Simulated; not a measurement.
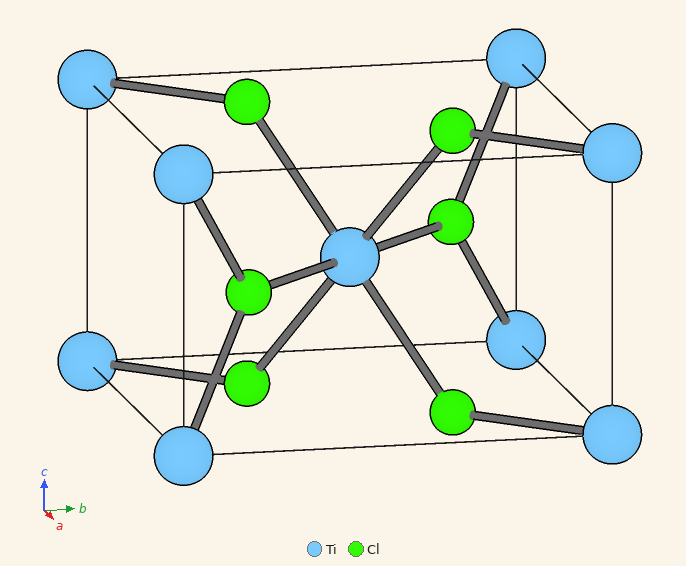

The figure gives a ball-and-stick picture of the atoms, viewed slightly off an axis. The outline marks the conventional unit cell. Cell: a = 6.09 Å, b = 6.09 Å, c = 4.00 Å, α = 90.00°, β = 90.00°, γ = 90.00°.

What is drawn is a generated cell, made by putting these elements into a known structure type (the compound may or may not exist in this form); it hasn't been relaxed. It was run through an electronic-structure code as a DFT input.

**Notes on the structure:**

The compound is TiCl2. Its lattice is primitive tetragonal, its space group P4_2/mnm (No. 136). This arrangement goes by the name rutile. It has 6 atoms to the cell (2 Ti, 4 Cl). The Ti atoms are each bonded to six Cl in a distorted octahedral arrangement at about 2.6 Å. Each Cl has three Ti at about 2.6 Å. The bonds build a three-dimensional framework.

Level of theory and settings: DFT, PAW plane waves, r2SCAN, a cutoff energy of 500 eV, a 4×4×6 mesh of k-points, Gaussian smearing of 0.04 eV, collinear spins.

**Which atoms carry magnetic moments in this run, and how do they order?**

The state reached is ferromagnetic. Sizes: Ti 1.6 μB; net moment 4.0 μB in the run's cell of 6 atoms.

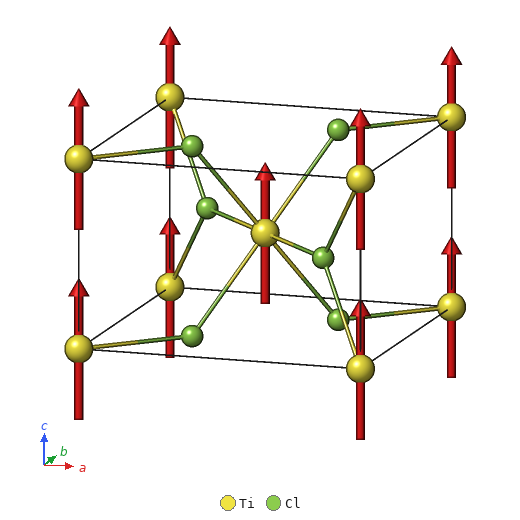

Site moments above 0.25 μB as arrows, small induced ones on non-metal atoms left out (red along the largest or up, blue against, purple across). The run's cell of 6 atoms is drawn.

**What is the band gap, if any?**

A semiconductor at this level, with a gap of 0.76 eV on the k-mesh.

**What charge does Bader's analysis assign to each element?**

Ti +1.54 e; Cl -0.77 e.

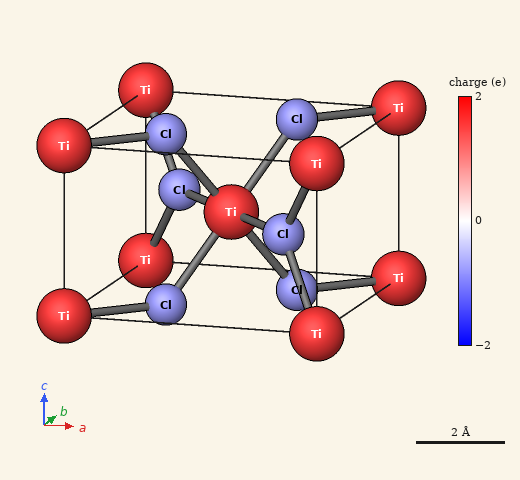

The atoms coloured by those charges. The run's cell of 6 atoms is drawn.

**Is the structure in equilibrium?**

No. The largest force is 0.01 eV/Å. The pressure is -4.0 GPa, so the cell would contract.

The run behind this (6 atoms in its input) took 1.8 min (wall time) on one thread (processor not recorded). The program was a development build.
